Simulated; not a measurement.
**Band-structure calculation of LiLaO2**

LiLaO2 (4 atoms in the cell), computed with DFT, r2SCAN+rVV10, plane waves, PAW, no spin polarisation.

The structure was built on a prototype by a generator; it need not be a known phase. The geometry comes from this level: r2scan-rvv10. Figures and captions count atoms from 1; the log counts them from 0 in places.

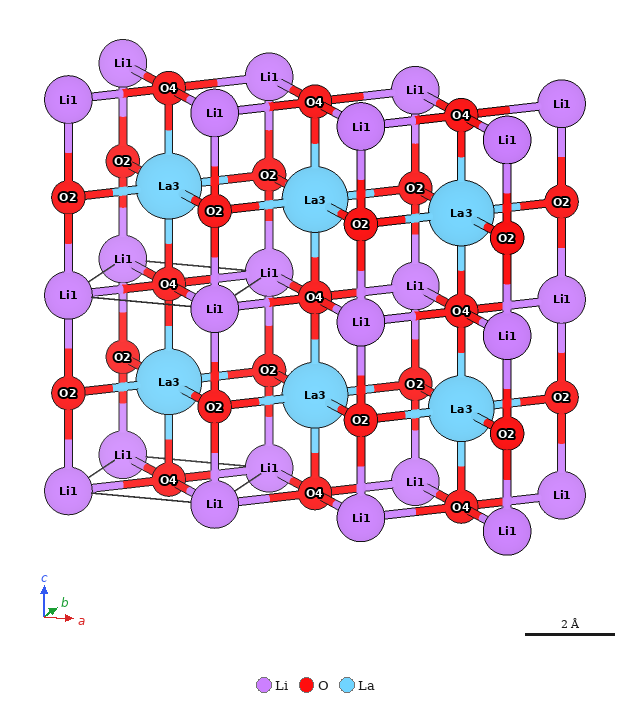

*The structure as given in the input (ball-and-stick view of the cell of the calculation, repeated 3 × 1 × 2, seen slightly off an axis; atoms are numbered from 1 in the order of the input).*

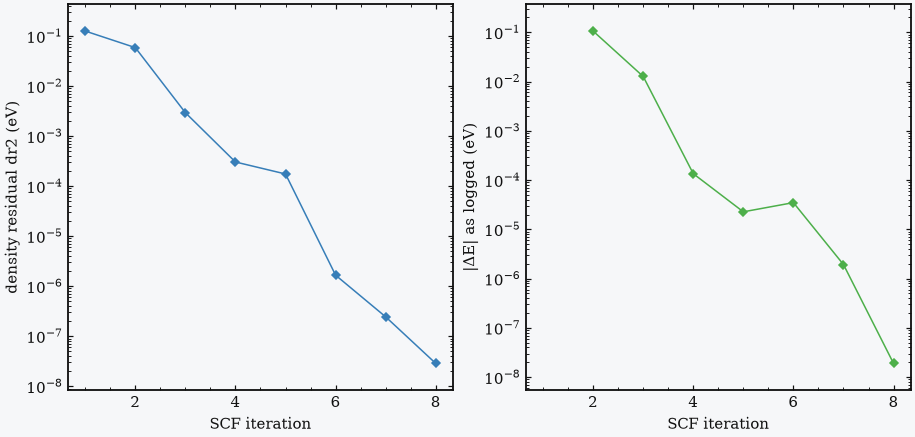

*Convergence of the self-consistent field: density residual dr2 and size of the energy change against the SCF iteration.*

The residual falls at every step.

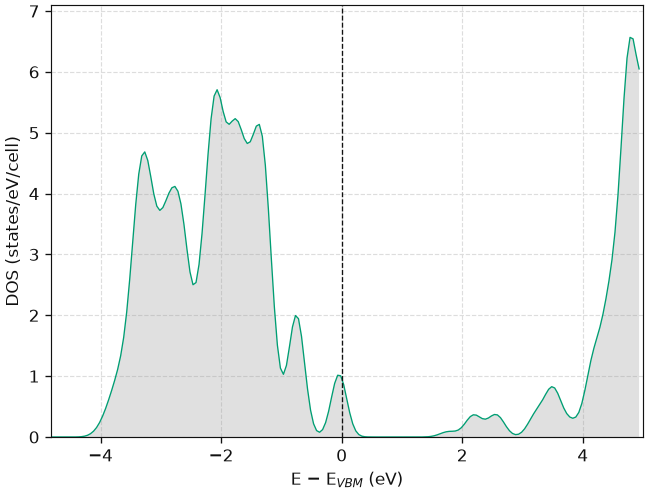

*Density of states (the curve is built from the levels of the k mesh with Gaussians 0.3 eV wide, which also blur the band edges), with energies from the valence-band top.*

There is a gap of 1.69 eV on the k-point mesh. Small ripples come from the finite k-point mesh.

The input that produced these results follows, with the program's output.

The input
```yaml
crystal:
  lattice:
    - [3.5439723739, 0.0, 0.0]
    - [0.0, 3.5439723739, 0.0]
    - [0.0, 0.0, 4.5874529501]
  atoms:
    - { symbol: Li, position: [0.0, 0.0, 0.0] }
    - { symbol: O, position: [0.0, 0.0, 0.5] }
    - { symbol: La, position: [0.5, 0.5, 0.5] }
    - { symbol: O, position: [0.5, 0.5, 0.0] }
kpoints:
  mp_grid: { grid: [8, 8, 6] }
  band_path:
    path:
      - [0.0, 0.0, 0.0]
      - [0.0, 0.5, 0.0]
      - [0.5, 0.5, 0.0]
      - [0.0, 0.0, 0.5]
      - [0.0, 0.5, 0.5]
      - [0.5, 0.5, 0.5]
    npoints: 1
hamiltonian:
  xc: r2scan
  dispersion: rvv10
scf:
  occupations: { method: fermi_dirac, width: 0.03 }
  n_extra_bands: 5
output:
  forces: true
  stress: true
  eigenvalues: true
```

Command:
```bash
dft run input.yaml --threads 2 --pin off --max-ram 2211MiB --backend cpu --events-out ev --progress --plain --runs-dir out
```

The program's output
```
scf.n_extra_bands = 5 over 13 filled bands (N_el = 26.0): the run solves 18 bands
Engine: dft, x86_64-unknown-linux-gnu
Pseudopotentials: kind: paw
Pseudopotential: Li, paw, valence charge 3, recommended cutoff 500 eV (meta_gga), Li.paw
Pseudopotential: O, paw, valence charge 6, recommended cutoff 500 eV (meta_gga), O.paw
Pseudopotential: La, paw, valence charge 11, recommended cutoff 500 eV (meta_gga), La.paw
Functional definition: r2SCAN+rVV10
  parameter k0 = 0.174
  parameter k1 = 0.065
  parameter a1 = 4.9479
  exchange = r2scan_x(k0 = k0, k1 = k1, a1 = a1)
  correlation = r2scan_c + rvv10(11.95, 0.0093)
Crystal: 4 atoms, lattice volume = 57.617 Å³
Basis set: ecut = 500 eV, 1489 PW (Γ), exchange–correlation on 120×120×160 points (64 copies of the dense FFT grid, shifted against one another)
Bands: 18, of which v1, the nominal top of the filled ones, is band 13 counted from 1 (12 counted from 0)
Symmetry: 16 space group operations
Space group: P4/mmm (ITA 123), of the structure as read, at distance tolerance 3.9e-5 Å
k-points: 60 of 384
Non-local potential: Li, projectors of the file, l = 0: 3, l = 1: 2, l = 2: 1
Non-local potential: O, projectors of the file, l = 0: 2, l = 1: 2, l = 2: 1
Non-local potential: La, projectors of the file, l = 0: 3, l = 1: 2, l = 2: 2, l = 3: 3
PAW form: soft (Blöchl's): semilocal exchange-correlation on the pseudo side does not see the compensation charge
rVV10 density: all electrons in the spheres
PAW frozen core: O, regenerated for the run's functional (the file was generated under x = pbe(κ = 0.804, μ = 0.2195149727645171), c = pbe(β = 0.06672455060314922))
PAW frozen core: La, regenerated for the run's functional (the file was generated under x = pbe(κ = 0.804, μ = 0.2195149727645171), c = pbe(β = 0.06672455060314922))
PAW one-centre angular grid: Li, 302 points (default); XC on 327 of its mesh's 2665 points in the sphere
PAW one-centre angular grid: O, 302 points (default); XC on 160 Gauss nodes
PAW one-centre angular grid: La, 974 points (default); XC on 160 Gauss nodes
Initial density: superposition of atomic densities (neutral atoms: chi_scale 0, normalization atom), corrected by the library's trained network
Initial wavefunctions: pseudopotential atomic-orbital guess
Functional: x = r2scan, c = r2scan + rvv10(b = 11.95, C = 0.0093); τ floored in thin density (d = 2e-4 eV/Å³)
SCF iter   1: F=—  HF=-7610.268219 eV  |F-HF|=—  |Δ(HF+E_count)|=         —  Δρ=1.24e-2  dr2=1.26e-1  dr2_τ=1.17e-1  ethr=1.77e-3  ⟨swp⟩=5.1  Hψ=4987  notcnv=0
preconditioner: auto → none  [insulator: Δε(μ)=1.856 eV  Ē_g=13.624 eV  σ=0.030 eV  W_gap=1.00  n_scr=14 (ndim 8)  ℏωp=22.9 eV  f_vac=0.000  D(μ)=0.00/eV (n_scr^D=0)  ε∞_Penn≈3.8]
SCF iter   2: F=—  HF=-7610.374362 eV  |F-HF|=—  |Δ(HF+E_count)|=   1.06e-1  Δρ=1.22e-2  dr2=5.88e-2  dr2_τ=1.19e-2  ethr=4.84e-4  ⟨swp⟩=3.0  Hψ=2662  notcnv=0  defer=60
SCF iter   3: F=—  HF=-7610.361671 eV  |F-HF|=—  |Δ(HF+E_count)|=   1.27e-2  Δρ=2.67e-3  dr2=2.94e-3  dr2_τ=2.54e-4  ethr=2.26e-4  ⟨swp⟩=2.8  Hψ=1813  notcnv=0  defer=60
SCF iter   4: F=—  HF=-7610.361537 eV  |F-HF|=—  |Δ(HF+E_count)|=   1.35e-4  Δρ=9.95e-4  dr2=3.04e-4  dr2_τ=5.03e-5  ethr=1.13e-5  ⟨swp⟩=2.3  Hψ=1783  notcnv=0  defer=60
SCF iter   5: F=—  HF=-7610.361560 eV  |F-HF|=—  |Δ(HF+E_count)|=   2.27e-5  Δρ=5.82e-4  dr2=1.75e-4  dr2_τ=2.27e-5  ethr=1.17e-6  ⟨swp⟩=2.0  Hψ=1683  notcnv=0  defer=60
SCF iter   6: F=—  HF=-7610.361525 eV  |F-HF|=—  |Δ(HF+E_count)|=   3.49e-5  Δρ=7.73e-5  dr2=1.66e-6  dr2_τ=1.85e-7  ethr=6.74e-7  ⟨swp⟩=2.0  Hψ=1432  notcnv=0  defer=60
SCF iter   7: F=—  HF=-7610.361527 eV  |F-HF|=—  |Δ(HF+E_count)|=   1.93e-6  Δρ=1.92e-5  dr2=2.44e-7  dr2_τ=1.38e-8  ethr=6.38e-9  ⟨swp⟩=2.0  Hψ=1791  notcnv=0  defer=60
SCF iter   8: F=-7610.361527 eV  HF=-7610.361527 eV  |F-HF|=1.88e-8  |Δ(HF+E_count)|=   1.90e-8  Δρ=6.23e-6  dr2=2.86e-8  dr2_τ=7.94e-10  ethr=3.85e-10  ⟨swp⟩=9.3  Hψ=4878  notcnv=0
SCF 1 converged in 8 iterations: F = -7610.361527 eV  dr2 = 2.86e-8
  greatest PAW one-centre occupation: 0.999 electrons in one spin orbital (limit 2), on the Li atom at site 0 (counted from 0), in its partial waves of l = 0
NSCF: frozen V_eff on 6 k-points
SCF converged after 8 iterations
Free energy (F): -7610.361527 eV
Harris-Foulkes:  -7610.361527 eV  (|F-HF|=1.88e-8)
Internal energy: -7610.361527 eV  (E = F + TS)
E sigma→0 (E₀):  -7610.361527 eV
Fermi energy:    8.773198 eV
--- Per-component energies (eV) ---
  E_band       = -132.902287
  E_kinetic    = 568.180345
  E_local      = -1127.509038  (includes V_loc(G=0)·N_el)
  E_nonlocal   = 156.936139
  E_hartree    = 394.853918
  E_xc         = -288.977790
  E_vxc        = -390.335048  (∫ρ·V_xc dr)
  E_paw        = -5780.019720  (= ΣΔE_a)
  E_vpaw       = -153.306585  (= ΣTr[D̂ρ^β])
  E_aug_tail   = 0.001406  (compensation charges beyond the density's cutoff)
  E_vtau       = 23.418536  (kinetic-family band-sum trace: ∫τ·v_τ [+ j·A + Jᵃ·Aᵃ] dr)
  E_ewald      = -1533.831418
  E_core_change = 0.004631  (= ΣΔE_core)
  E_smearing   = -0.000000  (= −TS)
  E_closure    = -0.000000  (closes the sum)
  Σ components = -7610.361527   (vs F -7610.361527, Δ=0.00e0)
--- Forces (eV/Å), atoms counted from 1 ---
  atom   1  Li    -0.00000000    -0.00000000     0.00000000
  atom   2  O     -0.00000000     0.00000000     0.00000000
  atom   3  La     0.00000000     0.00000000     0.00000000
  atom   4  O      0.00000000     0.00000000     0.00000000
  max |Σ_I F_I| component: 2.97e-29 eV/Å
--- Stress (GPa, compression-positive) ---
       -0.035980       0.000000       0.000000
        0.000000      -0.035980       0.000000
        0.000000       0.000000       0.034175
  P = ⅓ Tr σ = -0.0126 GPa (-0.126 kbar)
--- Band table (eV; the first three rows and the last of 60) ---
  k-point 0: bands = ["-38.3796", "-23.5361", "-9.8179", "-9.1740", "-7.2142", "-6.5006", "-6.5006", "5.3600", "6.0924", "6.0924", "6.7094", "6.7094", "7.8079", "9.5822", "11.9062", "12.7891", "13.3366", "13.6541"]
  k-point 1: bands = ["-38.3796", "-23.5282", "-9.8717", "-9.7023", "-6.4938", "-6.4938", "-6.3683", "5.3595", "6.0961", "6.0961", "6.5991", "6.5991", "7.0508", "9.6225", "12.1768", "12.7528", "13.3322", "13.5430"]
  k-point 2: bands = ["-38.3795", "-23.5122", "-10.4585", "-9.8040", "-6.4803", "-6.4803", "-5.0646", "5.3362", "5.6325", "6.1034", "6.1034", "6.3916", "6.3916", "9.7074", "12.6744", "12.8078", "13.3235", "13.4282"]
  k-point 59: bands = ["-38.3775", "-23.1767", "-10.4683", "-10.0718", "-7.6181", "-7.6181", "-4.2219", "4.9554", "4.9554", "5.1375", "5.4204", "6.6941", "6.6941", "13.0077", "13.0077", "13.3519", "13.3519", "13.3865"]
```

File bands.tsv
```
# k_distance	band_0	band_1	band_2	band_3	band_4	band_5	band_6	band_7	band_8	band_9	band_10	band_11	band_12	band_13	band_14	band_15	band_16	band_17
# fermi_ev = 8.773198
# lock_threshold_ev = 1e-6
# [0, 0, 0] at k_distance = 0.000000
# [0, 0.5, 0] at k_distance = 0.886461
# [0.5, 0.5, 0] at k_distance = 1.772922
# [0, 0, 0.5] at k_distance = 3.201420
# [0, 0.5, 0.5] at k_distance = 4.087881
# [0.5, 0.5, 0.5] at k_distance = 4.974342
# levels_relative_to = fermi_ev
# free_energy_ev = -7610.361527
# largest_residual_norms_ev = 1.972e-3 1.978e-3 2.717e-3 1.346e-3 1.721e-3 2.094e-3 1.893e-3 8.598e-4 8.050e-4 8.661e-4 9.633e-4 8.873e-4 1.114e-3 2.295e-3 1.156e-3 1.775e-3 3.785e-3 3.083e-3
0.000000	-47.152835	-32.309289	-18.591050	-17.947149	-15.987447	-15.273812	-15.273812	-3.413231	-2.680786	-2.680786	-2.063828	-2.063828	-0.965346	0.809049	3.133007	4.015889	4.563384	4.880894
0.886461	-47.151758	-32.126275	-19.910063	-17.887860	-15.807287	-14.966553	-14.343718	-4.493746	-4.305597	-3.944070	-3.139566	-1.876502	-0.930161	3.983169	4.167399	4.242865	4.377383	4.476263
1.772922	-47.150772	-31.982053	-18.833597	-17.790605	-16.426814	-16.426814	-15.670774	-3.433239	-3.090627	-3.090627	-2.093844	-2.093844	-0.883586	2.689116	2.689116	4.253057	4.253057	4.628524
3.201420	-47.152718	-32.277360	-19.482357	-18.582631	-15.246693	-15.246693	-13.211101	-3.916667	-3.390181	-2.666038	-2.666038	-2.479760	-2.479760	0.979171	3.858723	4.440017	4.545996	4.620939
4.087881	-47.151660	-32.093709	-19.910790	-19.363888	-14.940687	-14.320027	-13.087424	-4.938244	-4.584276	-4.278530	-3.572647	-2.239375	-2.113517	3.561436	3.967477	4.278616	4.344640	4.603022
4.974342	-47.150680	-31.949853	-19.241535	-18.845038	-16.391254	-16.391254	-12.995109	-3.817760	-3.817760	-3.635736	-3.352785	-2.079110	-2.079110	4.234533	4.234533	4.578722	4.578722	4.613346
```

Summary

| quantity | value |
| --- | --- |
| outcome | converged |
| space group (tolerance 0.01 Å) | P4/mmm (123) |
| electrons treated | 26 |
| free energy | −7610.3615 eV |
| Fermi energy | 8.773 eV |
| gap on the k-point mesh | 1.69 eV |
| pressure | −0.01 GPa |
| largest force (length of the vector) | under 0.001 eV/Å |
| hardware | 2 threads of Intel Xeon @ 2.50GHz (Skylake/Cascade Lake), 12 GiB of memory available, shared host |
| wall time | 17 s (CPU time 33 s) |
| peak memory | 0.63 GiB |
